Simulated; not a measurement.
System: SiO₂, space group I4_1/amd (No. 141) (cell built by us, not taken from a database).

The given structure:
```
CELL_PARAMETERS angstrom
-1.75058 1.75058 4.22456
1.75058 -1.75058 4.22456
1.75058 1.75058 -4.22456
ATOMIC_POSITIONS crystal
Si 0.00000 0.00000 0.00000
Si 0.75000 0.25000 0.50000
O 0.95857 0.45857 0.50000
O 0.20857 0.20857 0.00000
O 0.54143 0.04143 0.50000
O 0.79143 0.79143 0.00000
```

Computed with an electronic-structure code: Born effective charges by linear response at the zone centre, in units of the proton charge, Cartesian axes of the given cell; DFT, PBEsol, plane waves, PAW. Level: PBEsol, no spin polarisation.

- periodic directions: 3
- potentials: PAW
- wave cutoff: 420 eV
- k mesh: 8×8×8

Describe the result: the mean Born effective charge of each atom. The cases: Si 1; Si 2; O 1; O 2; O 3; O 4.

Si 1 and Si 2 share the largest size, 3.84 e, and the charges add up to 0.00 e. O 1, O 2, O 3 and O 4 are equally anisotropic; for O 1: its diagonal components run from −2.67 to −1.20 e.

| atom | mean Born effective charge (e) | Born charge xx (e) | Born charge zz (e) |
| --- | --- | --- | --- |
| Si 1 | 3.84 | 3.877 | 3.776 |
| Si 2 | 3.84 | 3.877 | 3.776 |
| O 1 | −1.92 | −2.673 | −1.888 |
| O 2 | −1.92 | −1.204 | −1.888 |
| O 3 | −1.92 | −1.204 | −1.888 |
| O 4 | −1.92 | −2.673 | −1.888 |

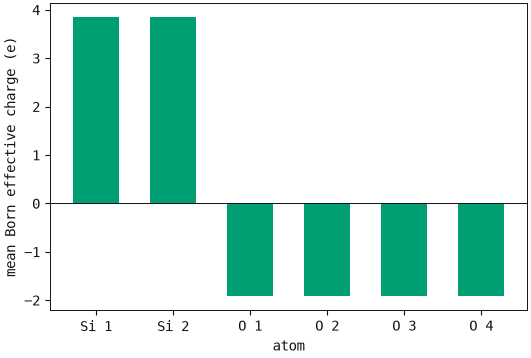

Limits of the calculation: empty bands loosely converged; reference bands not vouched for.

Cost: the PBEsol phonon run behind this took 71 s of wall time on one NVIDIA H100 GPU, with 2 threads of AMD EPYC 7R13 (Zen 3). The host was shared with other jobs. The program was a development build.
